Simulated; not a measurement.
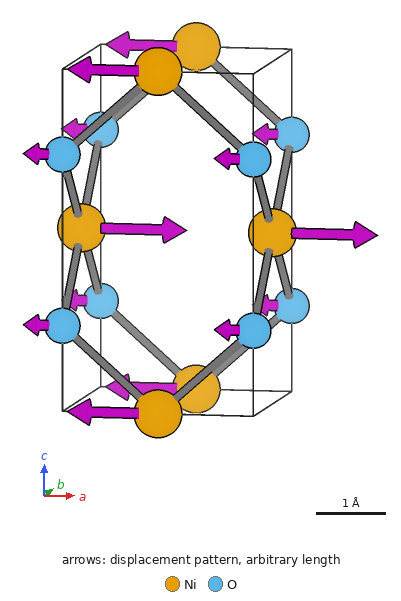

One vibrational mode of a crystal of NiO (a generated structure) at the zone centre. The purple arrows give the relative displacements of the atoms. Style: ball-and-stick. Shown: the cell of the calculation, slightly off an axis.

Method: DFT PBE, scalar-relativistic, plane waves, PAW. Settings: plane-wave cutoff 420 eV; k-point mesh 16 × 16 × 10; occupations fermi dirac; smearing width 0.15 eV; no spin polarisation.

The frequencies depend somewhat on the k-mesh and the smearing.

### Describe the mode and give its frequency.

This is the E_u mode (doubly degenerate; one member of the set is drawn) at 6.23 THz, the lowest optical level, infrared-active by symmetry. All motion is along a; it mainly bends the Ni–O bonds; the kinetic energy is shared as Ni 97 %, O 3 %. In this calculation the crystal has no gap, so free carriers would screen its infrared response.

Cost: the PBE phonon run behind this needed 8.4 min (wall time) on one thread of Intel Xeon at 2.7 GHz, with a peak memory of 1.9 GiB. The host was shared, so the time is rough. The program was a development build.
